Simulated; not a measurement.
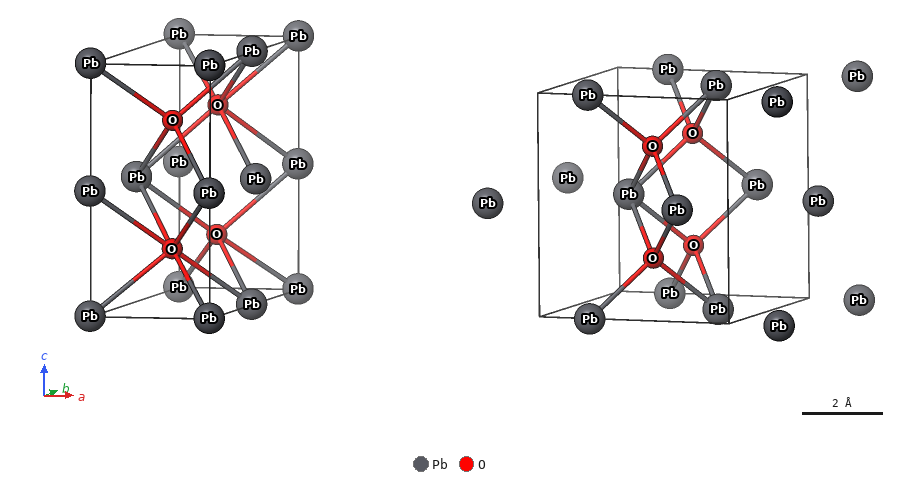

Two geometries of crystalline PbO (built on the CsCl type), drawn at one scale. One is the start of a relaxation, the other its converged end. Style: ball-and-stick. Shown: the cell of the calculation, slightly off an axis.

The calculation used an electronic-structure code, DFT, PBEsol, plane waves, PAW. Set-up: plane-wave cutoff 420 eV; k-point mesh 6 × 4 × 4; occupations fermi dirac; smearing width 0.05 eV; no spin polarisation; cell and atoms relaxed; force threshold 0.01 eV/Å; at most 120 steps.

Which geometry has the lower energy?

The right one is the relaxed one. Case: shaken. After 27 accepted moves (35 points after the start) the energy has fallen by 466 meV per atom. The largest force component goes from 0.26 to 0.00037 eV/Å. Pressure: −2.77 GPa at the start and 0.01 GPa at the end. The line search rejected the trial steps at points 1, 12, 21 of the run, counted from 0. At 5 points the geometry stayed and the basis and grid were re-selected for the new cell (energy shift of 34.7 meV per atom at most each time). A Pb atom moves most relative to the cell: 1.36 Å along +a. By element the largest moves are Pb 1.36 Å, O 0.08 Å. The drawn cell changes as follows: a 3.206 → 5.074 Å (+58.3 %), b 6.355 → 5.641 Å (−11.2 %), c 6.376 → 5.641 Å (−11.5 %), α 89.7° → 90.0°, β 88.4° → 90.0°, γ 91.0° → 90.0°; the volume changes by +24.4 %. Near-neighbour distances that change, for instance: O–Pb 2.674 → 4.370 Å, O–Pb 2.716 → 4.373 Å, O–Pb 2.734 → 4.370 Å, O–Pb 2.763 → 4.373 Å. The space group (tolerance 0.01 Å) goes from P1 (No. 1) to P4/nmm (No. 129). The run took 18 min on 2 threads of Intel(R) Xeon(R) Processor @ 2.50GHz (Skylake/Cascade Lake), with other jobs on the host, peak memory 0.62 GiB.
